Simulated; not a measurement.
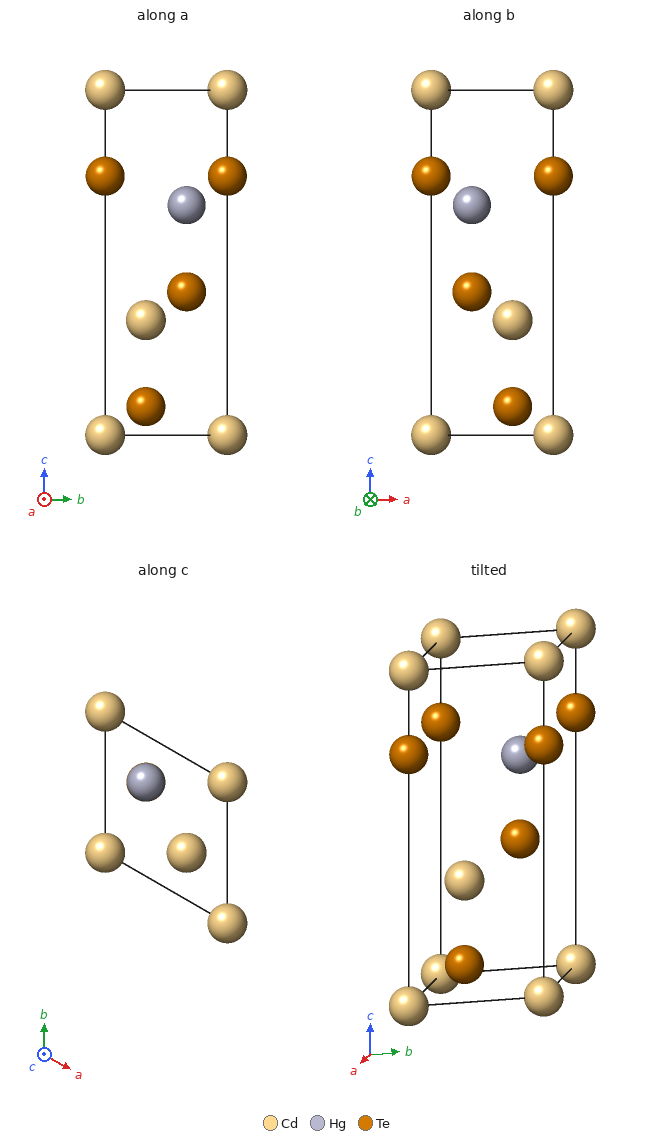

The figure gives a spheres-only picture of the atoms, viewed along the a axis, along the b axis, along the c axis and slightly off an axis. The wireframe shows the conventional unit cell.

Lattice parameters: a = 4.690 Å, b = 4.690 Å, c = 11.473 Å, α = 90.00°, β = 90.00°, γ = 120.00°. Put a along x and b in the xy plane.

> Give the structure in the form of a POSCAR file, with free fractional coordinates to two decimals.

```
Cd Hg Te
1.0
     4.690    0.000    0.000
    -2.345    4.062    0.000
     0.000    0.000   11.473
Cd Hg Te
2 1 3
Direct
  0.00 0.00 0.00
  0.6667 0.3333 0.3334
  0.3333 0.6667 0.6667
  0.00 0.00 0.75
  0.3333 0.6667 0.42
  0.6667 0.3333 0.08
```

The structure comes from a structure type filled with these elements by a generator (whether the compound takes this form wasn't checked). What is shown is the relaxed result from DFT PBE, scalar-relativistic, plane waves, PAW.

Time and hardware: the PBE cell relaxation behind this (6 atoms in its input) took 38 s of wall time on 4 threads of Intel Xeon 6975P-C (Granite Rapids), with a peak memory of 1.1 GiB. The host was shared with other jobs. The program was a development build.
